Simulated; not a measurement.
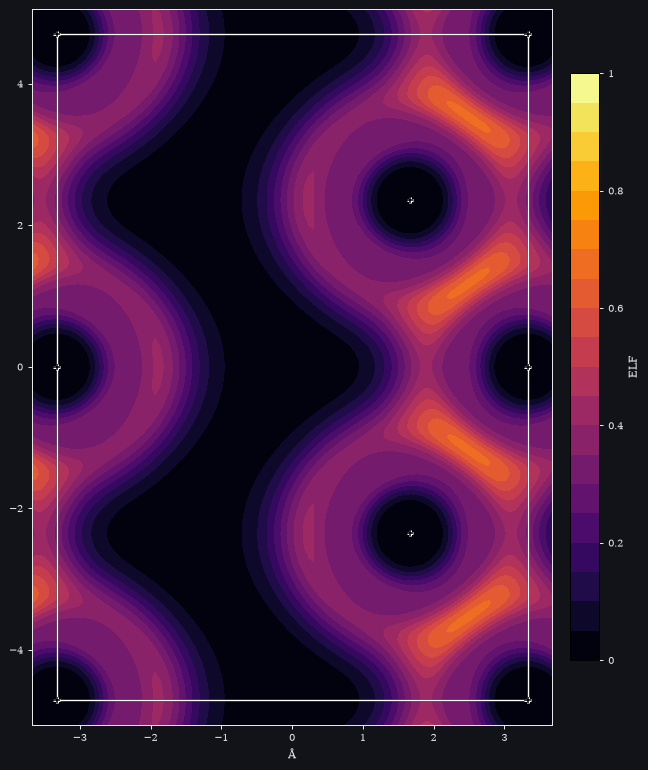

The ELF on a plane through atoms (crosses mark nuclei in the plane).

Theory: DFT PBE, scalar-relativistic, plane waves, PAW.

Candidates:
A. Ge12H5 (slab), a = 8.15 Å, b = 8.15 Å, c = 26.53 Å, α = 90.00°, β = 90.00°, γ = 90.00°. Relaxed with some atoms or directions held in place (force components of up to 0.4 eV/Å remain).
B. Sn, a = 6.66 Å, b = 6.66 Å, c = 6.66 Å, α = 90.00°, β = 90.00°, γ = 90.00°. Space group Fd-3m; a generated structure, not necessarily the stable one.

Question: Which candidate gave the map?

Answer: Candidate B: Sn on the (110) plane of the conventional cell, which holds Sn. Sn–Sn (2.88 Å): the ELF peaks at about 0.65 between the atoms.

Run times: of two timed runs behind this, the shorter needed 4.7 s of wall time and the longer 4.5 min, on 4 to 12 threads of Intel Xeon Platinum 8259CL (Skylake/Cascade Lake) or Intel Xeon Platinum 8488C (Sapphire Rapids). Shared hosts; development build.
